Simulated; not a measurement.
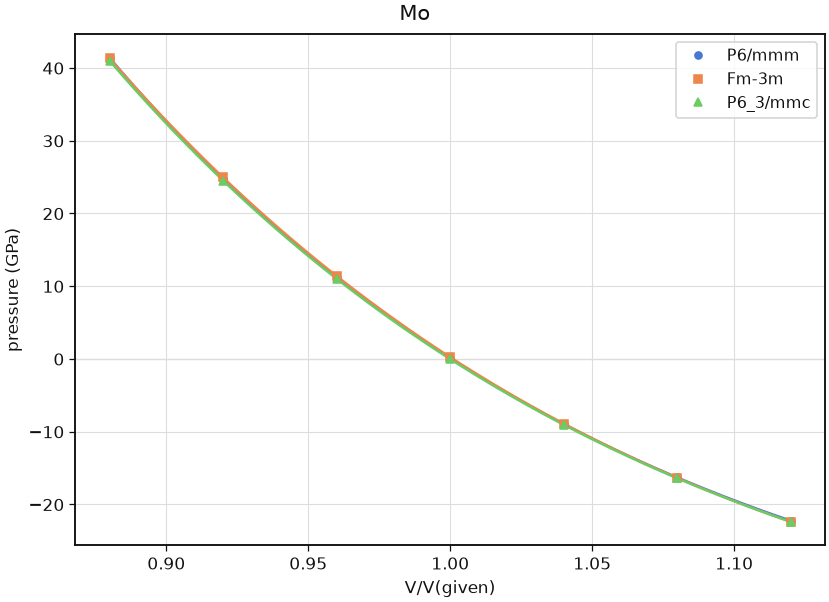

**Figure.** Pressure against V/V(given), with one curve for each structure, for Mo.

Settings that differ: P6/mmm: k mesh 9×9×14; Fm-3m: k mesh 15×15×15; P6_3/mmc: k mesh 15×15×7; V(given) differs: P6/mmm 15.94 Å³/atom, Fm-3m 15.86 Å³/atom, P6_3/mmc 15.97 Å³/atom.

The fitted equilibrium volumes, smallest first, are Fm-3m 15.86, P6/mmm 15.93, P6_3/mmc 15.96 Å³/atom. The fitted bulk moduli, smallest first, are P6_3/mmc 250, P6/mmm 250, Fm-3m 252 GPa. For P6/mmm, the pressure falls from 41.40 GPa at V/V(given) 0.88 to −22.26 GPa at 1.12, and changes sign near 1.00. For Fm-3m, the pressure falls from 41.33 GPa at V/V(given) 0.88 to −22.42 GPa at 1.12, and changes sign near 1.00. For P6_3/mmc, the pressure falls from 40.98 GPa at V/V(given) 0.88 to −22.43 GPa at 1.12, and changes sign near 1.00.

Computed with an electronic-structure code: plane-wave DFT, scalar-relativistic PAW made under PBE with cores redone for the functional, no dispersion; the given relaxed cell is scaled uniformly, energy at zero smearing counts from the unscaled cell, pressure at the given Fermi-Dirac smearing is positive in compression. Level: r2SCAN, no spin polarisation.

- wave cutoff: 500 eV
- smearing width: 0.1 eV

Input of one of the runs behind the figure:
```
crystal:
  lattice:
    - [0.0, 1.9672196643, 1.9672196643]
    - [1.9672196643, 0.0, 1.9672196643]
    - [1.9672196643, 1.9672196643, 0.0]
  atoms:
    - { symbol: Mo, position: [0.0, 0.0, 0.0] }
hamiltonian:
  xc: r2scan
  pseudopotentials:
    kind: paw
    paw:
      Mo: "pseudopotentials/Mo.paw"
basis:
  ecutwfc: 500
  fft_grid_basis: typed
kpoints:
  mp_grid: { grid: [15, 15, 15], shift: [0, 0, 0] }
magnetization:
  spin_polarized: false
scf:
  occupations: { method: fermi_dirac, width: 0.1 }
  lower_state_search: "off"
output:
  stress: true
```

Launched with:
```bash
dft run input.yaml --threads 1 --pin off --max-ram 3584MiB --backend cpu --events-out ev --progress --plain --runs-dir out
```

Timing: 21 timed runs behind this (r2SCAN equation of state) needed 4.9 to 26 s of wall time each (median 9.2 s), on one thread of Intel Xeon Platinum 8259CL (Skylake/Cascade Lake). The hosts were shared, and the program was a development build.
